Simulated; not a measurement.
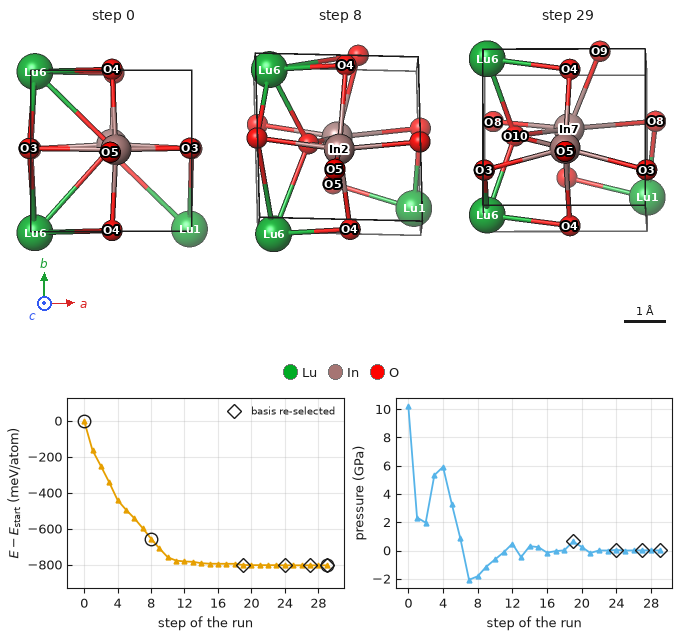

Frames of a relaxation of solid LuInO₃ (built on the cubic perovskite type), marked on the history of the run. The picture is a ball-and-stick view of the cell of the calculation, reduced to other axes, seen along the c axis. Lengths and directions refer to the drawn axes.

Case: shaken.

Computed with an electronic-structure code, DFT, PBEsol, plane waves, PAW.

The input:
```yaml
crystal:
  lattice:
    - [8.0948148218, 0.0102954067, 0.0401016111]
    - [0.0051477033, 4.0165911497, 0.0033037038]
    - [0.0200508056, 0.0033037038, 4.0110797927]
  atoms:
    - { symbol: Lu, position: [-0.0052778712, -0.0144762851, 0.0139088356] }
    - { symbol: In, position: [0.2413171874, 0.4924068604, 0.4710260063] }
    - { symbol: O, position: [0.2576227835, 0.4842578198, 0.0096187585] }
    - { symbol: O, position: [0.2538575084, -0.0060085399, 0.4949350461] }
    - { symbol: O, position: [-4.8207e-05, 0.5089796156, 0.505588523] }
    - { symbol: Lu, position: [0.508364374, 0.007234723, -0.0258364768] }
    - { symbol: In, position: [0.749781816, 0.4592032476, 0.4966356956] }
    - { symbol: O, position: [0.757053596, 0.4868633365, -0.0001330382] }
    - { symbol: O, position: [0.7481545939, 0.0179571386, 0.4837151571] }
    - { symbol: O, position: [0.5026196679, 0.4749099182, 0.4953224866] }
kpoints:
  mp_grid: { grid: [2, 4, 4] }
hamiltonian:
  xc: pbesol
scf:
  occupations: { method: fermi_dirac, width: 0.05 }
relax:
  f_tol: 0.01
  cell: {}
  max_steps: 120
```

Run as
```bash
dft run input.yaml --threads 2 --pin off --max-ram 2211MiB --backend cpu --events-out ev --progress --plain --runs-dir out
```

Question: Describe the path.

Answer: The atom that moves furthest relative to the cell is O10 (1.29 Å roughly along −a). By element the largest moves are O 1.29 Å, Lu 0.91 Å, In 0.42 Å. The drawn cell changes as follows: a 4.011 → 4.044 Å (+0.8 %), b 4.017 → 3.908 Å (−2.7 %), c 8.095 → 8.727 Å (+7.8 %), α 89.9° → 80.8°, β 89.4° → 90.0°; the volume changes by +4.4 %. Among the contacts that change: Lu1–O3 2.926 → 4.687 Å, Lu1–O4 2.941 → 4.397 Å, Lu1–O4 (another image) 2.865 → 4.288 Å, Lu1–O5 2.886 → 4.020 Å. Near contacts open, among them: Lu1–O3 (2.93 → 4.69 Å), Lu1–O4 (2.86 → 4.29 Å), Lu1–O4 (2.94 → 4.40 Å), Lu1–O5 (2.89 → 4.02 Å). Bond angles that change, for instance: O3–Lu1–O8 176.7° → 109.9°, O8–In7–O10 90.9° → 154.8°, Lu1–O3–Lu6 90.6° → 152.2°. The space group stays P1 (No. 1). Over 25 accepted moves (29 points after the start) the energy falls by 804 meV per atom. The largest force component goes from 9.4 to 0.0012 eV/Å. The pressure goes from 10.20 to 0.01 GPa. At 4 points the geometry stayed and the basis and grid were re-selected for the new cell (energy shift of 6.6 meV per atom at most each time). Cost: 6.9 min on 2 threads of Arm Neoverse V1 (shared host), peak memory 0.57 GiB. Energy changes below include the shifts from bases selected anew. From step 0 to 8: O8 moves most (0.91 Å), volume +7.7 %, energy −655 meV per atom. From step 8 to 29: O3 moves most (0.96 Å), volume −3.1 %, energy −149 meV per atom.

```
step  E − E(0), meV/atom  largest force component, eV/Å  pressure, GPa  volume, Å³/atom                      note
   0                0.00                         9.3652          10.20           13.041                          
   1             -163.83                         2.3473           2.33           13.297                          
   2             -251.06                         1.4349           1.97           13.410                          
   3             -342.17                         1.5923           5.33           13.497                          
   4             -440.93                         1.4770           5.92           13.778                          
   5             -494.14                         1.0197           3.32           14.121                          
   6             -541.57                         0.8570           0.85           14.282                          
   7             -596.69                         0.8665          -2.07           14.278                          
   8             -655.03                         0.7873          -1.82           14.043                          
   9             -709.23                         0.7209          -1.14           13.763                          
  10             -758.67                         0.5189          -0.63           13.525                          
  11             -777.20                         0.1897          -0.13           13.439                          
  12             -782.05                         0.2038           0.48           13.407                          
  13             -783.85                         0.2884          -0.47           13.544                          
  14             -791.51                         0.2316           0.31           13.487                          
  15             -794.43                         0.0673           0.24           13.448                          
  16             -794.77                         0.0611          -0.15           13.465                          
  17             -794.90                         0.0170          -0.04           13.451                          
  18             -794.93                         0.0052           0.01           13.446                          
  19             -801.54                         0.0101           0.64           13.446  same geometry, new basis
  20             -802.55                         0.0523           0.25           13.528                          
  21             -802.47                         0.0659          -0.17           13.588                          
  22             -802.57                         0.0214           0.01           13.583                          
  23             -802.59                         0.0025           0.00           13.580                          
  24             -803.46                         0.0033           0.04           13.580  same geometry, new basis
  25             -803.44                         0.0181           0.00           13.607                          
  26             -803.45                         0.0084           0.01           13.608                          
  27             -803.61                         0.0079           0.01           13.608  same geometry, new basis
  28             -803.59                         0.0012           0.01           13.613                          
  29             -803.60                         0.0012           0.01           13.613  same geometry, new basis
```
